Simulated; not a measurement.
# C: what the fields show

```cif
data_structure
_symmetry_space_group_name_H-M 'P 1'
_symmetry_Int_Tables_number 1
_cell_length_a 1.7933
_cell_length_b 1.7933
_cell_length_c 1.7933
_cell_angle_alpha 90.000
_cell_angle_beta 90.000
_cell_angle_gamma 90.000
_cell_volume 5.77
loop_
_atom_site_label
_atom_site_type_symbol
_atom_site_fract_x
_atom_site_fract_y
_atom_site_fract_z
_atom_site_occupancy
C1 C 0.00000 0.00000 0.00000 1
```

Space group Pm-3m; set up as C, simple cubic; a generated structure, not necessarily the stable one; changed on purpose from its base cell (volume × 1.04); computed pressure about −8 GPa in this cell.

Computed with DFT, r2SCAN, plane waves (500 eV) with PAW, scalar-relativistic.

In a PAW calculation such maps are meaningful between the atoms, not at the nuclei.

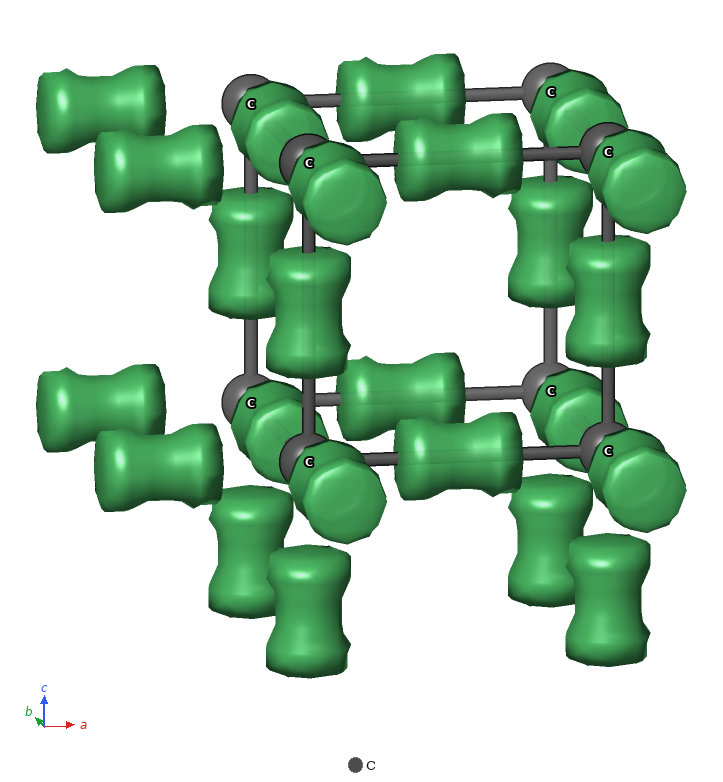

Figure 1. Isosurface of the ELF at 0.75 (green), seen slightly off an axis. Core shells and regions of very low density are left out. Sticks mark near contacts.

Q: Where are the electrons localised?

A: The surface consists of three regions between bonded C–C atoms, counted in one cell of 1 atoms. Regions shared between cells count once. Along the contacts the grid gives the following. C–C (1.79 Å): the ELF peaks at about 0.80 between the atoms.

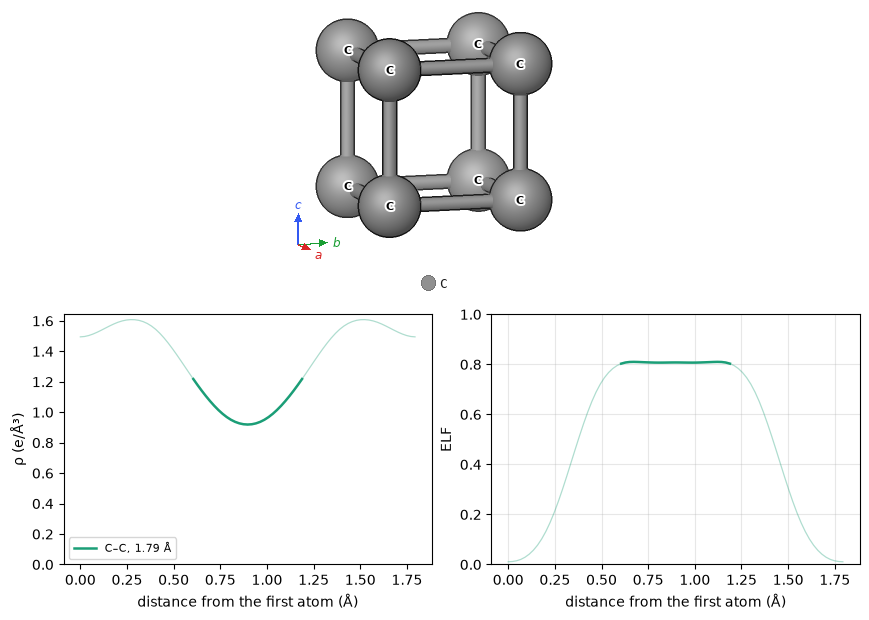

Figure 2. Valence pseudo-density and electron localisation function along straight lines between neighbouring atoms. Thin, pale parts lie inside the atomic spheres. The structure is drawn too.

Q: What can be read from the curves?

A: C–C (1.79 Å): the density is about 0.92 e/Å³ at the midpoint; the ELF peaks at about 0.80 between the atoms.

Q: Metal or insulator at this level of theory?

A: It has no gap at the Fermi level at this level of theory.

The r2SCAN equation of state behind this took 5.7 s (wall time) on one thread of Intel Xeon Platinum 8259CL (Skylake/Cascade Lake). Launch command: `dft run input.yaml --threads 1 --pin off --max-ram 3584MiB --backend cpu --events-out ev --progress --plain --runs-dir out`. The host was shared with other jobs. The program was a development build.
